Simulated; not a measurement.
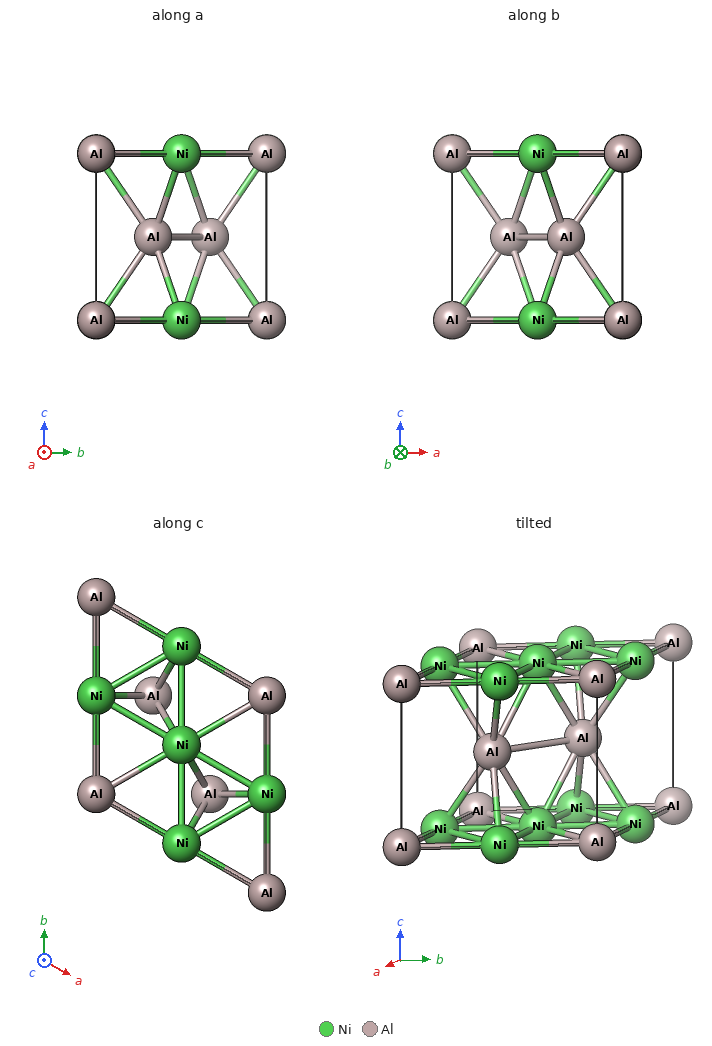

Drawn in the ball-and-stick manner and seen along the a axis, along the b axis, along the c axis and slightly off an axis. The frame is the conventional unit cell; atoms at its boundary are shown with their periodic copies.

Lattice parameters: a = 4.6925 Å, b = 4.6925 Å, c = 3.9696 Å, α = 90.000°, β = 90.000°, γ = 120.000°.

### Write down what is shown as a CIF with its space group and independent sites.

```cif
data_structure
_symmetry_space_group_name_H-M 'P 6/m m m'
_symmetry_Int_Tables_number 191
_cell_length_a 4.6925
_cell_length_b 4.6925
_cell_length_c 3.9696
_cell_angle_alpha 90.000
_cell_angle_beta 90.000
_cell_angle_gamma 120.000
_cell_volume 75.70
loop_
_atom_site_label
_atom_site_type_symbol
_atom_site_symmetry_multiplicity
_atom_site_Wyckoff_symbol
_atom_site_fract_x
_atom_site_fract_y
_atom_site_fract_z
_atom_site_occupancy
Ni1 Ni 3 f 0.5000 0.0000 0.0000 1
Al1 Al 2 d 0.3333 0.6667 0.5000 1
Al2 Al 1 a 0.0000 0.0000 0.0000 1
```

Note that this is a generated cell, made by putting these elements into a known structure type (the compound may or may not exist in this form), and that it hasn't been relaxed. The program was used for an electronic-structure calculation on it.

At this level of theory the cell isn't at rest (compressed, at 16 GPa), so its distances can differ from those at equilibrium, the more so the softer the solid.

Run time: the run behind this (6 atoms in its input) took 1.8 min on one thread (processor not recorded). The program was a development build.
